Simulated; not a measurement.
System: CsCl-type CaS, space group Pm-3m (No. 221), 2 atoms in the cell, relaxed with r2SCAN; cubic a = 3.477 Å. Starting point: PBE, built-in PAW set, no spin polarisation, no spin-orbit coupling, 6×6×6 k mesh, 420 eV cutoff, fixed occupations. Many-body step: G0W0 with empty bands 95, screening cutoff 100 eV and frequency treatment contour deformation.

In PBE the smallest gap over these k points is 1.33 eV, with direct gaps of 1.33 eV at M, 2.18 eV at Γ and 2.25 eV at (0.00, 0.33, −0.50).

**What does G0W0 give?**

Over the k points that were corrected, the smallest gap goes from 1.33 eV in PBE (direct at M) to 2.64 eV in G0W0 (direct at M), a change of +1.31 eV (+98 %). Counted from the valence top, the lowest empty level moves by +1.31 eV at M, +1.58 eV at Γ and +1.46 eV at (0.00, 0.33, −0.50); over the 7 points that were corrected the shifts run from +1.31 to +1.80 eV: a spread of 0.49 eV on a mean of 1.55 eV, so one scissor shift describes this level only roughly. The top filled level also moves against the valence top, by −0.14 eV at (0.33, 0.33, −0.50). Down to 3.3 eV under the top, the filled levels drop by about 0.06 eV more for each eV of depth, so the valence band is stretched by about 6 %.

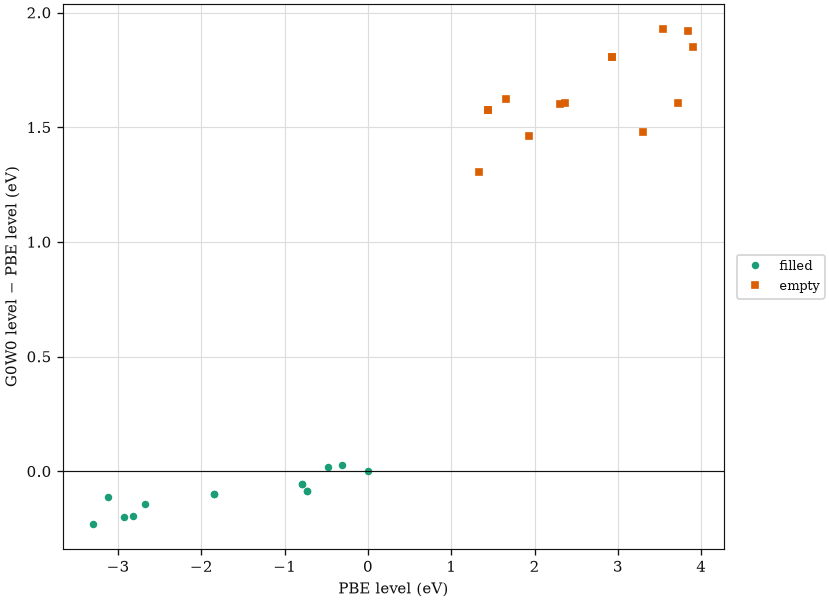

Change of each level from PBE to G0W0 against its PBE energy, both sets counted from their own valence top.

```csv
k point,PBE direct gap (eV),G0W0 direct gap (eV)
M,1.33,2.64
Γ,2.18,3.84
"(0.00, 0.33, −0.50)",2.25,3.68
```

The k mesh is thin for GW. The usual form of CaS is rocksalt. Bands, cutoffs and mesh are finite, so these values aren't at the basis limit.

Run time: the run behind this (2 atoms in its input) needed 20 s on one NVIDIA H100 GPU, with 2 threads of AMD EPYC 7R13 (Zen 3). The host was shared with other jobs. The program was a development build.
